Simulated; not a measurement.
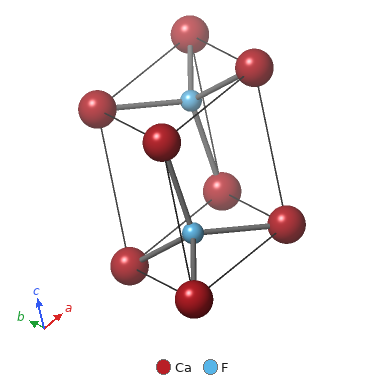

System: CaF₂, space group Fm-3m (No. 225) (cell built by us, not taken from a database). The picture shows the cell.

The given structure:
```yaml
crystal:
  lattice:
    - [0.00000, 2.69240, 2.69240]
    - [2.69240, 0.00000, 2.69240]
    - [2.69240, 2.69240, 0.00000]
  atoms:
    - { symbol: Ca, position: [0.00000, 0.00000, 0.00000] }
    - { symbol: F, position: [0.25000, 0.25000, 0.25000] }
    - { symbol: F, position: [0.75000, 0.75000, 0.75000] }
```

Computed with an electronic-structure code: Born effective charges by linear response at the zone centre, in units of the proton charge, Cartesian axes of the given cell; DFT, r2SCAN, plane waves, PAW. Level: r2SCAN, no spin polarisation.

```tsv
setting	value
periodic directions	3
potentials	PAW
wave cutoff	500 eV
k mesh	6×6×6
```

Describe the result: the mean Born effective charge of each atom. The cases: Ca; F 1; F 2.

The largest in size is that of Ca, 2.35 e, and the charges add up to 0.00 e. The charges are isotropic.

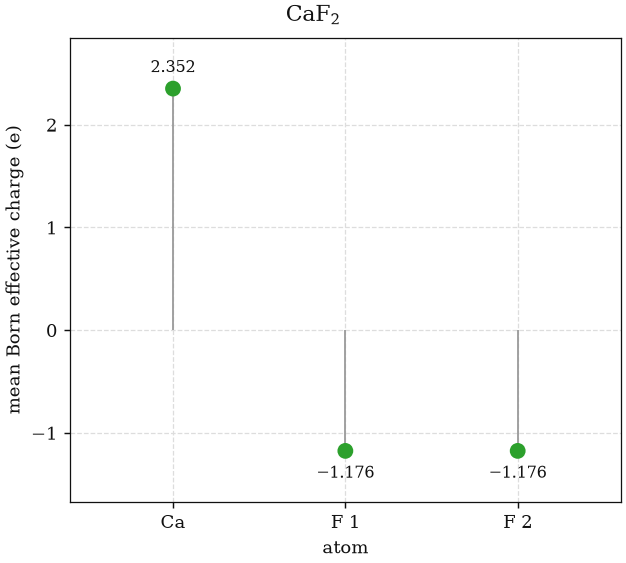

Cost: the run behind this (3 atoms in its input) took 5 s of wall time on 2 threads of AMD EPYC 7R13 (Zen 3), with a peak memory of 0.86 GiB. Command: `dft run input.yaml --threads 2 --pin off --max-ram 20275MiB --backend cpu --events-out ev --progress --plain --runs-dir out`. The host was shared with other jobs. The program was a development build.
